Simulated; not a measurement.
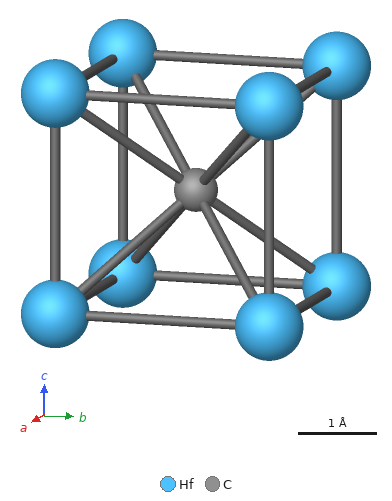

Normal modes of a crystal of HfC (a generated structure) at a fixed volume, space group Pm-3m (No. 221), at the zone centre. Style: ball-and-stick. Shown: the cell of the calculation, slightly off an axis.

The calculation used DFT PBE, scalar-relativistic, plane waves, PAW.

Input file:
```yaml
crystal:
  lattice:
    - [2.8778, 0.0, 0.0]
    - [0.0, 2.8778, 0.0]
    - [0.0, 0.0, 2.8778]
  atoms:
    - { symbol: Hf, position: [0.0, 0.0, 0.0] }
    - { symbol: C, position: [0.5, 0.5, 0.5] }
basis:
  ecutwfc: 420
kpoints:
  mp_grid: { grid: [14, 14, 14] }
hamiltonian:
  xc: pbe
scf:
  occupations: { method: fermi_dirac, width: 0.15 }
output:
  eigenvalues: true
phonons:
  method: dfpt
  eigenvectors: true
```

Launched with:
```bash
dft run input.yaml --threads 1 --pin off --max-ram 1228MiB --backend cpu --events-out ev --progress --plain --runs-dir out
```

The frequencies depend somewhat on the k-mesh and the smearing.

**Give the spectrum at this point.**

The calculation's cell holds 2 atoms, so there are 3 optical modes, in 1 level. The optical modes span T₁u. No level is unstable.

| level | symmetry | frequency (cm⁻¹) | activity |
| --- | --- | --- | --- |
| 1 | T₁u | 161 | infrared-active |

In this calculation the crystal has no gap, so free carriers would screen its infrared response.

The displacement patterns (one member of each degenerate set):

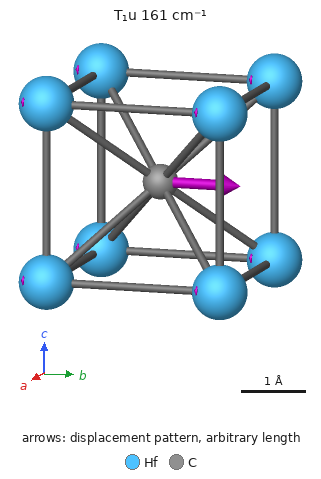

Time and hardware: the PBE phonon run behind this took 21 s (wall time) on one thread of Intel Xeon 6975P-C (Granite Rapids), with a peak memory of 0.75 GiB. The host was shared, so the time is rough. The program was a development build.
